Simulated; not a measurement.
**C: density, localisation and related maps**

Input file:

```
crystal:
  lattice:
    - [2.3780356032, 0.0, 0.0]
    - [-1.1890178016, 2.1678307826, 0.0]
    - [0.0, 0.0, 4.1688692921]
  atoms:
    - { symbol: C, position: [0.3340956365, 0.6681912729, 0.000594531] }
    - { symbol: C, position: [0.6659043635, 0.3318087271, 0.500594531] }
    - { symbol: C, position: [0.3340956365, 0.6681912729, 0.374405469] }
    - { symbol: C, position: [0.6659043635, 0.3318087271, 0.874405469] }
kpoints:
  mp_grid: { grid: [9, 9, 4] }
  band_path:
    path:
      - [0.0, 0.0, 0.0]
      - [0.5, 0.0, 0.0]
      - [0.3333333333, 0.3333333333, 0.0]
      - [0.0, 0.0, 0.5]
      - [0.5, 0.0, 0.5]
      - [0.3333333333, 0.3333333333, 0.5]
      - [0.341146, 0.329427, 0.0]
    npoints: 1
hamiltonian:
  xc: hse06
scf:
  occupations: { method: fixed }
  n_extra_bands: 5
output:
  forces: true
  stress: true
  eigenvalues: true
  write_density: true
  write_potential: true
  elf: true
  volumetric_format: npy
```

Run with:

```sh
dft run input.yaml --threads 2 --pin off --max-ram 2211MiB --backend cpu --events-out ev --progress --plain --runs-dir out
```

Below, planes, directions and counts refer to the conventional cell (a = 2.38 Å, b = 4.34 Å, c = 4.17 Å, α = 90.00°, β = 90.00°, γ = 90.00°).

Space group Cmcm; started from the lonsdaleite (2H) prototype, which need not be the ambient phase; changed on purpose from its base cell (uniaxial x strain -5.0%); computed pressure about 20 GPa in this cell.

All numbers below come from DFT, HSE06, plane waves, PAW.

Core electrons are frozen (PAW), and the valence fields are smoothed inside the atomic spheres.

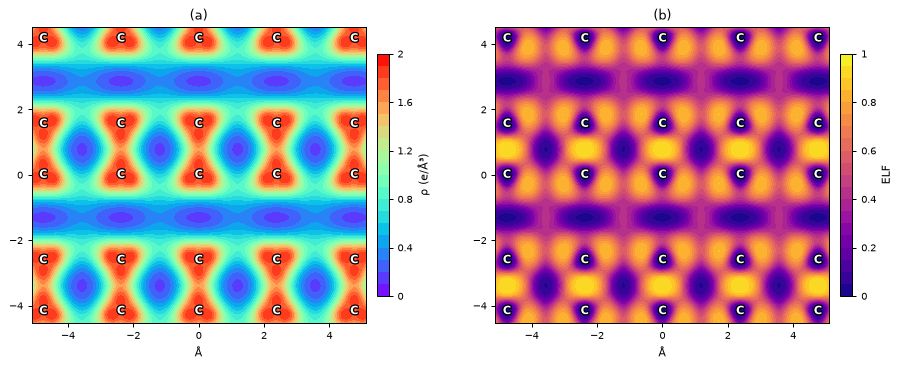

Figure 1. (a) valence pseudo-density; (b) electron localisation function on the (010) plane of the conventional cell.

Question: Interpret the plot.

Answer: Atoms in the plane: C.
Atoms just off the plane (C, 0.7 Å away) can leave unmarked features too.
C–C (1.56 Å): ρ is about 1.6 e/Å³ halfway; the ELF peaks at about 0.95 between the atoms (a covalent bond).
Between the atoms the lowest density in this plane is 0.16 e/Å³.

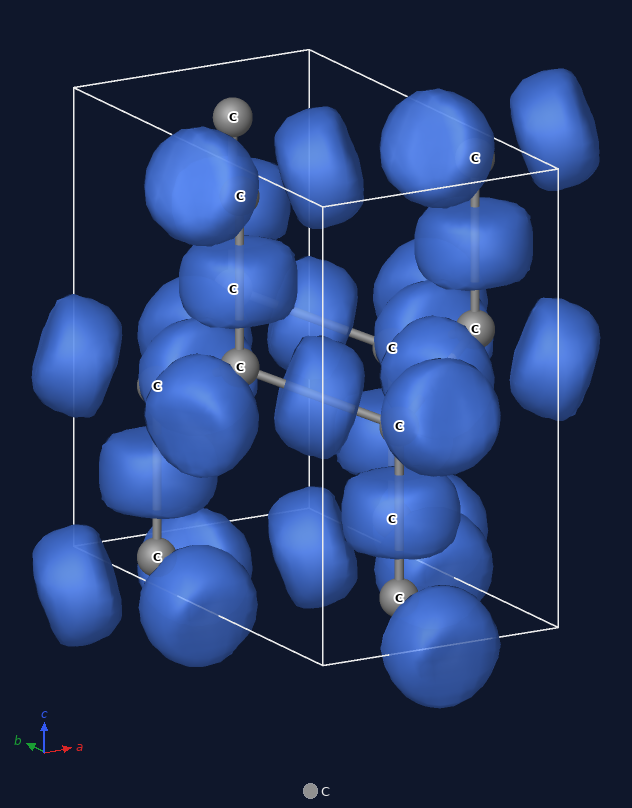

Figure 2. Isosurface of the electron localisation function at 0.7 (blue), seen at an oblique angle. Core shells and regions of very low density are left out. Sticks mark near contacts.

Question: What do the ELF domains correspond to?

Answer: At this value the surface marks out 16 regions between bonded C–C atoms (shared pairs), counted in one cell of 8 atoms. Any copies at cell faces, edges or corners count once.


C–C (1.49 Å): the ELF peaks at about 0.95 between the atoms: a covalent bond. C–C (1.53 Å): the ELF peaks at about 0.95 between the atoms, as expected for a covalent bond.

Question: Does the calculation make it a metal, or give it a gap?

Answer: It is gapped, with a Kohn–Sham gap of 3.8 eV at the computed k-points, an upper bound to the gap of this method.

Run time: the HSE06 single point behind this (4 atoms in its input) took 48 s (wall time) on 2 threads of Arm Neoverse V1. The host was shared, so the time is rough. The program was a development build.
